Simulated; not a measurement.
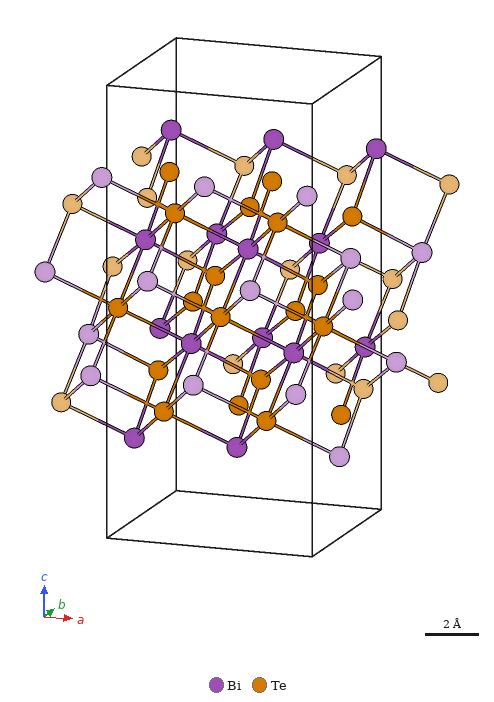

**Figure 1.** The input geometry (ball-and-stick view of the 2 × 1 repeat of the cell, with the vacuum cut short, seen slightly off an axis; neighbours outside the cell are drawn fainter). An atom can appear more than once, as a periodic image.

Single-point calculation of Bi$_{2}$Te$_{3}$ (part 1 of 2)

The run: single-point calculation of Bi$_{2}$Te$_{3}$ (slab, 15 atoms in the cell). Method and program: DFT PBEsol, scalar-relativistic, plane waves, PAW, no spin polarisation.

It belongs to a series of runs on one base structure; here: (1 0 1) slab cut from the bulk. Figures and captions count atoms from 1; the log counts them from 0 in places.

Output
```
Warning: crystal.symmetry: narrowed to the stabiliser of the k-point mesh — unitary ops 2 → 1; excluded 1 operation that carries a point of the 8×4×1 mesh (shift [0, 0, 0]) off the mesh (the run samples exactly the mesh kpoints.mp_grid names, as under crystal.symmetry.detect: false, and its converged state has the mesh's symmetry, not the crystal's; ε∞, the Born charges and the force constants of a linear response (`dielectric:` by the response, `phonons.method: dfpt`) are averaged over those of the crystal's operations that the state keeps within a tolerance, where `mesh_tensors`, `unaveraged_element` or `gamma_mean_max_change_ev_ang2` stands beside them; a row that `dielectric.field_direction` solves alone is averaged likewise, with nothing beside; a Γ-centred mesh of equal divisions is mapped onto itself by every operation and keeps the whole group, as does a half-shifted one under kpoints.further_shifts: images)
Engine: dft, x86_64-unknown-linux-gnu
Pseudopotentials: kind: paw
Pseudopotential: Bi, paw, valence charge 15, recommended cutoff 420 eV (normal), Bi.paw
Pseudopotential: Te, paw, valence charge 16, recommended cutoff 420 eV (normal), Te.paw
Functional definition: PBEsol
  exchange = pbesol_x
  correlation = pbesol_c
Crystal: 15 atoms, lattice volume = 1139.186 Å³
Basis set: ecut = 420 eV, 22277 PW (Γ), exchange–correlation on 60×144×360 points (8 copies of the dense FFT grid, shifted against one another)
Bands: 141, of which v1, the nominal top of the filled ones, is band 117 counted from 1 (116 counted from 0)
Symmetry: 1 space group operations
k-points: 18 of 32 (time reversal used)
Non-local potential: Bi, projectors of the file, l = 0: 2, l = 1: 2, l = 2: 2, l = 3: 2
Non-local potential: Te, projectors of the file, l = 0: 2, l = 1: 2, l = 2: 2, l = 3: 2
PAW form: soft (Blöchl's): semilocal exchange-correlation on the pseudo side does not see the compensation charge
PAW frozen core: Bi, regenerated for the run's functional, and the local potential with it (the file was generated under x = pbe(κ = 0.804, μ = 0.2195149727645171), c = pbe(β = 0.06672455060314922))
PAW frozen core: Te, regenerated for the run's functional, and the local potential with it (the file was generated under x = pbe(κ = 0.804, μ = 0.2195149727645171), c = pbe(β = 0.06672455060314922))
PAW one-centre angular grid: Bi, 590 points (default); XC on 64 Gauss nodes
PAW one-centre angular grid: Te, 590 points (default); XC on 64 Gauss nodes
Initial density: superposition of atomic densities (neutral atoms: chi_scale 0, normalization atom), corrected by the library's trained network
Initial wavefunctions: pseudopotential atomic-orbital guess
Functional: x = pbesol(κ = 0.804, μ = 0.12345679012345678), c = pbesol(β = 0.046)
SCF iter   1: F=—  HF=-135563.930260 eV  |F-HF|=—  |Δ(HF+E_count)|=         —  Δρ=2.34e-3  dr2=2.23e-1  ethr=1.77e-3  p=-0.000 e·Å  D=-3.46e-12 V/Å  ΔV_dip=0.00 eV  dr2_dipole=7.59e-8  V_vac-E_F(+/−)=4.42/4.42 eV  ⟨swp⟩=7.0  Hψ=10642  notcnv=0  defer=122
efield: sawtooth ramp at fractional position 0.9800 (placed from the atoms, in the widest stretch of the axis that holds none; the zero of the levels goes with the place), width 0.0400; the density the first Hamiltonian is built on has a dipole p = -0.000 e·Å; the dipole correction subtracts the counter field D = -3.46e-12 V/Å, which shifts the + side's vacuum level by +0.00 eV against the − side's; the planar-averaged density in the ramp window peaks in size at 7.3e-6 e/Å³
preconditioner: auto → LDOS  [metal: Δε(μ)=0.013 eV  Ē_g=7.925 eV  σ=0.050 eV  W_gap=0.15  n_scr=178 (ndim 8)  ℏωp=10.1 eV  f_vac=0.504  D(μ)=8.74/eV (n_scr^D=26)  β→1.0]
SCF iter   2: F=—  HF=-135563.905636 eV  |F-HF|=—  |Δ(HF+E_count)|=   2.46e-2  Δρ=1.24e-3  dr2=5.02e-2  ethr=9.51e-5  p=-0.000 e·Å  D=-6.78e-6 V/Å  ΔV_dip=0.00 eV  dr2_dipole=1.34e-6  V_vac-E_F(+/−)=4.29/4.29 eV  ⟨swp⟩=3.0  Hψ=4251  notcnv=0  defer=303
SCF iter   3: F=—  HF=-135563.897077 eV  |F-HF|=—  |Δ(HF+E_count)|=   8.56e-3  Δρ=4.23e-4  dr2=5.51e-3  ethr=2.14e-5  p=0.000 e·Å  D=2.63e-7 V/Å  ΔV_dip=-0.00 eV  dr2_dipole=5.73e-7  V_vac-E_F(+/−)=4.28/4.28 eV  ⟨swp⟩=2.0  Hψ=4290  notcnv=0  defer=303
SCF iter   4: F=—  HF=-135563.895991 eV  |F-HF|=—  |Δ(HF+E_count)|=   1.09e-3  Δρ=1.04e-4  dr2=3.32e-4  ethr=2.35e-6  p=-0.000 e·Å  D=-1.71e-6 V/Å  ΔV_dip=0.00 eV  dr2_dipole=1.04e-8  V_vac-E_F(+/−)=4.27/4.27 eV  ⟨swp⟩=2.0  Hψ=4162  notcnv=0  defer=303
SCF iter   5: F=—  HF=-135563.896013 eV  |F-HF|=—  |Δ(HF+E_count)|=   2.21e-5  Δρ=4.35e-5  dr2=5.77e-5  ethr=1.42e-7  p=0.000 e·Å  D=8.84e-8 V/Å  ΔV_dip=-0.00 eV  dr2_dipole=3.62e-10  V_vac-E_F(+/−)=4.26/4.26 eV  ⟨swp⟩=2.0  Hψ=4309  notcnv=0  defer=303
SCF iter   6: F=—  HF=-135563.896035 eV  |F-HF|=—  |Δ(HF+E_count)|=   2.26e-5  Δρ=1.73e-5  dr2=9.05e-6  ethr=2.46e-8  p=0.000 e·Å  D=7.04e-8 V/Å  ΔV_dip=-0.00 eV  dr2_dipole=2.18e-9  V_vac-E_F(+/−)=4.25/4.25 eV  ⟨swp⟩=2.0  Hψ=4435  notcnv=0  defer=303
SCF iter   7: F=—  HF=-135563.896037 eV  |F-HF|=—  |Δ(HF+E_count)|=   1.14e-6  Δρ=5.54e-6  dr2=9.47e-7  ethr=3.87e-9  p=0.000 e·Å  D=1.32e-7 V/Å  ΔV_dip=-0.00 eV  dr2_dipole=5.08e-12  V_vac-E_F(+/−)=4.25/4.25 eV  ⟨swp⟩=2.0  Hψ=4348  notcnv=0  defer=303
SCF iter   8: F=—  HF=-135563.896037 eV  |F-HF|=—  |Δ(HF+E_count)|=   4.47e-7  Δρ=2.37e-6  dr2=1.49e-7  ethr=4.05e-10  p=0.000 e·Å  D=6.11e-8 V/Å  ΔV_dip=-0.00 eV  dr2_dipole=1.29e-12  V_vac-E_F(+/−)=4.25/4.25 eV  ⟨swp⟩=2.0  Hψ=4373  notcnv=0  defer=303
SCF iter   9: F=-135563.896037 eV  HF=-135563.896037 eV  |F-HF|=1.12e-8  |Δ(HF+E_count)|=   1.23e-7  Δρ=9.01e-7  dr2=1.77e-8  ethr=4.27e-11  p=0.000 e·Å  D=8.49e-8 V/Å  ΔV_dip=-0.00 eV  dr2_dipole=3.10e-12  V_vac-E_F(+/−)=4.25/4.25 eV  ⟨swp⟩=21.6  Hψ=23286  notcnv=0
SCF 1 converged in 9 iterations: F = -135563.896037 eV  dr2 = 1.77e-8
  greatest PAW one-centre occupation: 0.998 electrons in one spin orbital (limit 2), on the Te atom at site 12 (counted from 0), in its partial waves of l = 2
```

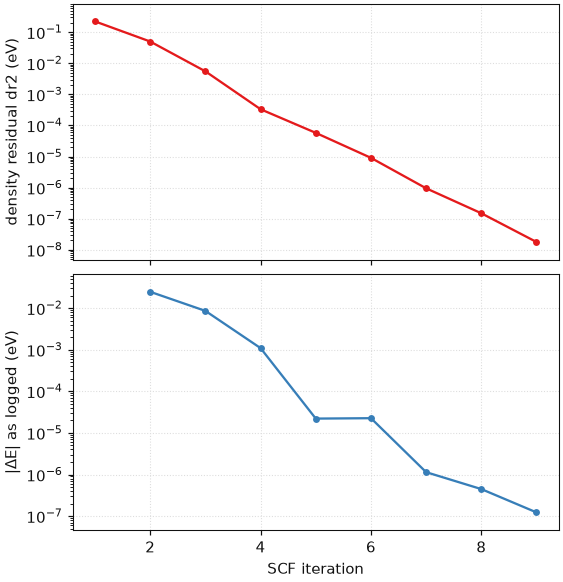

**Figure 2.** Convergence of the self-consistent field: density residual dr2 and size of the energy change against the SCF iteration. The residual falls at every step.

```
WARN: The output density's exchange-correlation potential varies sharply where the density is thin. Do not read a vacuum level from v_tot or v_xc, or from such a field of the output density. On a cell that repeats whose density bears no net charge and no dipole along the vacuum's axis use v_es (v_loc + v_h of the components); under efield.dipole_correction with no amplitude use v_es + v_field, which holds any external_charges[].barrier, or the levels of the report's work_function block, which leave it out; under a non-zero efield.amplitude the vacuum is tilted and has no level; on a cell that repeats and bears such a dipole with no correction it is tilted too, and efield.dipole_correction with no amplitude gives each side of its ramp a level where efield: is served; in a cell that repeats whose density bears a net charge (total_charge, or a fill off its count) it is curved and has none; of a slab under crystal.periodic whose density bears no net charge use v_es, which has a level on each side, short of where the two are joined; of another it falls or rises all the way out and has none; of a slab beside external_charges read slab_vacuum_level instead, which it has where they leave it neutral. The grid or the basis barely resolves most such structure, and the values can differ between equally converged runs; as a rule a tighter scf.convergence.dr2_threshold does not remove it. Where the density itself ripples (under the LDA too) a higher basis.ecutwfc lessens it. The files hold the spikes' plane waves up to the density's cutoff. Files: v_tot_of_output_density and the like, and their columns of v_z.tsv (output.write_potential); v_xc_of_output_density and the like, and their columns of v_comp_z.tsv (output.write_potential_components). Measured: with its Gaussian average of σ = 0.25 Å subtracted twice, the exchange-correlation potential is over 0.1 eV at 74 of the grid points where the equally averaged density (valence and model cores) is under 1e-3 e/Å³, and 0.270 eV at the most among them, at an averaged density of 1.2e-8 e/Å³. The input density's (outcome.potential() and, of a run that writes arrays, v_tot and v_xc) is over 0.1 eV, so measured, at 32 points of its own thin density, 0.131 eV at the most. See output.write_potential in the manual, Limitations
SCF converged after 9 iterations
Free energy (F): -135563.896037 eV
Harris-Foulkes:  -135563.896037 eV  (|F-HF|=1.12e-8)
Internal energy: -135563.884279 eV  (E = F + TS)
E sigma→0 (E₀):  -135563.890158 eV
Entropy (-TS):   -0.011758 eV (-0.784 meV/atom)
Fermi energy:    1.711989 eV
Dipole field:    D = -0.000001 V/Å  (p = -0.000006 e·Å, saw-weighted, corrected)
Work function:   Φ+ = 4.2504 eV   Φ− = 4.2504 eV
Levels:          The Fermi level and band energies are counted from a zero that moves with the ramp; work functions are not
--- Per-component energies (eV) ---
  E_band       = -4749.812368
  E_kinetic    = 3426.310914
  E_local      = -167649.608274  (includes V_loc(G=0)·N_el)
  E_nonlocal   = 603.830750
  E_hartree    = 82902.299078
  E_xc         = -2003.324978
  E_vxc        = -1790.132360  (∫ρ·V_xc dr)
  E_paw        = -104317.794408  (= ΣΔE_a)
  E_vpaw       = -5144.795350  (= ΣTr[D̂ρ^β])
  E_aug_tail   = -0.004527  (compensation charges beyond the density's cutoff)
  E_efield     = 0.000000  (sawtooth field / dipole correction)
  E_vefield    = 0.000000  (∫n·V_field dr)
  E_ewald      = 51470.495315
  E_core_change = 3.911850  (= ΣΔE_core)
  E_smearing   = -0.011758  (= −TS)
  E_closure    = 0.000000  (closes the sum)
  Σ components = -135563.896037   (vs F -135563.896037, Δ=0.00e0)
--- Forces (eV/Å), atoms counted from 1 ---
  atom   1  Bi     0.00091980    -0.16579573     1.46417085
  atom   2  Te     0.00102445     0.15706742     0.69189652
  atom   3  Te     0.00048580     0.71415743    -0.74858483
  atom   4  Te    -0.00149321     0.11889887    -0.84386802
  atom   5  Bi    -0.00094869    -0.73306877    -0.68567187
  atom   6  Bi    -0.00012518    -0.27903376     0.00667153
  atom   7  Te     0.00033420    -0.21711762     0.19288094
  atom   8  Te    -0.00000002     0.00000019    -0.00000007
  atom   9  Te    -0.00033423     0.21711770    -0.19288122
  atom  10  Bi     0.00012515     0.27903394    -0.00667129
  atom  11  Bi     0.00094876     0.73306818     0.68567217
  atom  12  Te     0.00149321    -0.11889868     0.84386778
  atom  13  Te    -0.00048581    -0.71415723     0.74858478
  atom  14  Te    -0.00102445    -0.15706713    -0.69189600
  atom  15  Bi    -0.00091996     0.16579557    -1.46417090
  max |Σ_I F_I| component: 3.77e-7 eV/Å
--- Band table (eV; the first three rows and the last of 18) ---
  k-point 0: bands = ["-35.4449", "-35.4449", "-35.4370", "-35.4370", "-35.4277", "-35.4277", "-35.4033", "-35.4033", "-35.4020", "-35.4020", "-35.2771", "-35.2771", "-35.2757", "-35.2757", "-35.1942", "-35.1886", "-35.1869", "-35.1858", "-35.1660", "-35.1642", "-35.1589", "-35.1584", "-35.1580", "-35.1575", "-35.1575", "-35.1555", "-35.1555", "-35.1554", "-35.1201", "-35.1201", "-34.9466", "-34.9443", "-34.9078", "-34.8907", "-34.8878", "-34.2847", "-34.2847", "-34.2805", "-34.2805", "-34.2348", "-34.2348", "-34.2159", "-34.2159", "-34.2058", "-34.2058", "-21.6852", "-21.6852", "-21.6710", "-21.6710", "-21.6518", "-21.6518", "-21.6321", "-21.6321", "-21.6304", "-21.6304", "-21.4124", "-21.4110", "-21.3916", "-21.3910", "-21.3903", "-21.3886", "-21.3833", "-21.3820", "-21.3790", "-21.3771", "-21.3767", "-21.3760", "-21.3660", "-21.3660", "-21.3383", "-21.3381", "-21.3272", "-21.3271", "-21.3229", "-21.3228", "-11.6024", "-11.0764", "-10.8214", "-10.4173", "-10.1453", "-9.7494", "-9.7038", "-9.1982", "-8.7825", "-8.4307", "-8.3090", "-7.6411", "-7.6290", "-7.2937", "-6.9788", "-3.1829", "-2.1340", "-1.7960", "-1.7079", "-1.6162", "-1.5124", "-1.4532", "-1.1594", "-1.1261", "-1.0045", "-0.9170", "-0.6446", "-0.5394", "-0.5063", "-0.1673", "-0.0436", "-0.0192", "0.1012", "0.2471", "0.5730", "0.7306", "0.8219", "0.9666", "1.1598", "1.5980", "1.6614", "1.6960", "1.9447", "2.0570", "2.1906", "2.2910", "2.5283", "2.5429", "2.8989", "2.9239", "3.1632", "3.4836", "3.5726", "3.6889", "3.7414", "3.9360", "4.3826", "4.6757", "4.9173", "5.0125", "5.2071", "5.5207", "5.5852", "5.8929", "6.2834", "6.4215"]
```

Cost: the PBEsol single point behind this (15 atoms in its input) needed 1.7 min (wall time) on 8 threads of Intel Xeon at 2.5 GHz (Skylake/Cascade Lake), with a peak memory of 6.2 GiB. Launch command: `dft run input.yaml --threads 8 --pin off --max-ram 15360MiB --backend cpu --events-out ev --progress --plain --runs-dir out`. The host was shared, so the time is rough. The program was a development build.
